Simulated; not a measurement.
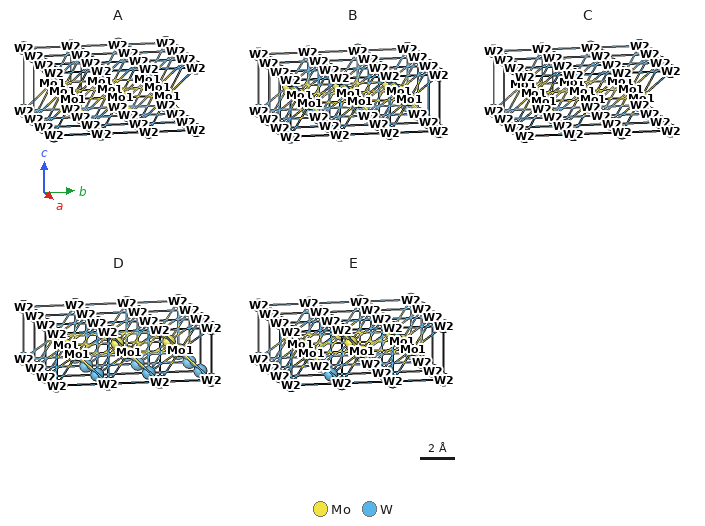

5 geometries from one relaxation of a crystal of MoW (built on the CuAu (L1_0)_123 type), in shuffled order. The picture is a ball-and-stick view of the cell of the calculation, repeated 3 × 3 × 1 with one cell outlined, seen slightly off an axis.

Case: CuAu (L1_0) type (P4/mmm, No. 123).

These are results of DFT PBE, scalar-relativistic, plane waves, PAW, not measurements. (plane-wave cutoff 420 eV; k-point mesh 18 × 18 × 14; occupations gaussian; smearing width 0.1 eV; no spin polarisation; cell and atoms relaxed; force threshold 0.01 eV/Å; at most 80 steps)

Order the frames from highest to lowest energy.

A, C, B, E, D. They are steps 0, 1, 2, 3, 9, at +415 meV per atom, +285 meV per atom, +135 meV per atom, +18.6 meV per atom relative to the last. No atom moves by more than 0.005 Å relative to the cell. Cell: a = b 2.914 → 3.172 Å (+8.9 %), c 3.819 → 3.171 Å (−17.0 %). Volume −1.6 %. Among the contacts that change: W2–W2 3.819 → 3.171 Å, Mo1–Mo1 3.819 → 3.171 Å, W2–W2 (another image) 2.914 → 3.172 Å, Mo1–Mo1 (another image) 2.914 → 3.172 Å. The space group (tolerance 0.01 Å) goes from P4/mmm (No. 123) to Pm-3m (No. 221). After 7 accepted moves (9 points after the start) the energy has fallen by 415 meV per atom. All forces vanish by symmetry, so only the cell relaxes. Pressure: 0.36 GPa at the start and 0.00 GPa at the end. The SCF was repeated twice at an unchanged geometry on a basis and grid sized afresh for the cell, which shifted the energy by 0.4 meV per atom at most.

Cost: the PBE cell relaxation behind this (2 atoms in its input) took 67 s (wall time) on one thread of Intel Xeon Platinum 8581C (Emerald Rapids), with a peak memory of 0.58 GiB. Launch command: `dft run input.yaml --threads 1 --pin off --max-ram 2560MiB --backend cpu --events-out ev --progress --plain --runs-dir out`. The host was shared, and the program was a development build.
